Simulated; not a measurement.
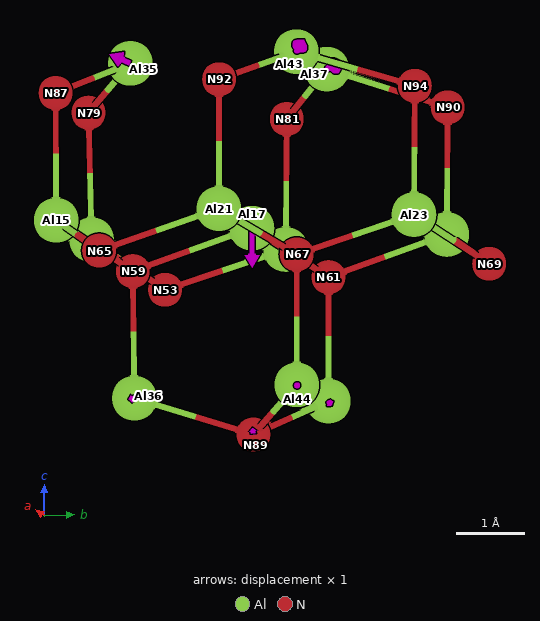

This is a relaxation of a defect cell of composition Al$_{48}$N$_{47}$ (cell charge +3). The starting structure is drawn; purple arrows show the displacements, at their true length.

The picture is a ball-and-stick view of the atoms within 4.2 Å of the atom that moves most (axes of the cell of the calculation (origin shifted)), seen from a free direction.

Computed with DFT, PBEsol, PAW, plane waves. Set-up: plane-wave cutoff 420 eV; k-point mesh 1 × 1 × 1; mesh shifted by (0.25, 0.25, 0.25); no spin polarisation; atoms relaxed in a fixed cell; force threshold 0.03 eV/Å; at most 80 steps.

### Atoms of which element are displaced furthest, and by how much?

Aluminium: up to 0.64 Å, against 0.13 Å for nitrogen.

### Describe the change and its energy.

The largest move is that of an Al atom, 0.64 Å along −c. Largest moves by element: Al 0.64 Å, N 0.13 Å. The cell stays as it was. Near-neighbour distances that change, for instance: Al–N 3.079 → 2.314 Å, Al–N 1.928 → 1.810 Å, Al–N 1.894 → 1.815 Å, Al–N 1.851 → 1.930 Å. New near contacts form, among them: Al–N (3.08 → 2.31 Å). Among the angles between lasting bonds that change: Al–N–Al 107.6° → 90.7°, Al–N–Al 105.8° → 90.7°, N–Al–N 110.3° → 120.1°. Over 6 geometry steps the energy falls by 3.340 eV per cell of the calculation. The largest force component goes from 1.5 to 0.014 eV/Å. Cost: 8.9 s on 1 × NVIDIA GB300 Max-Q with 8 threads of Arm Neoverse-V2, peak memory 2 GiB.

Limits of the set-up: the cell is charged, on a uniform background, and energies carry no finite-size correction.
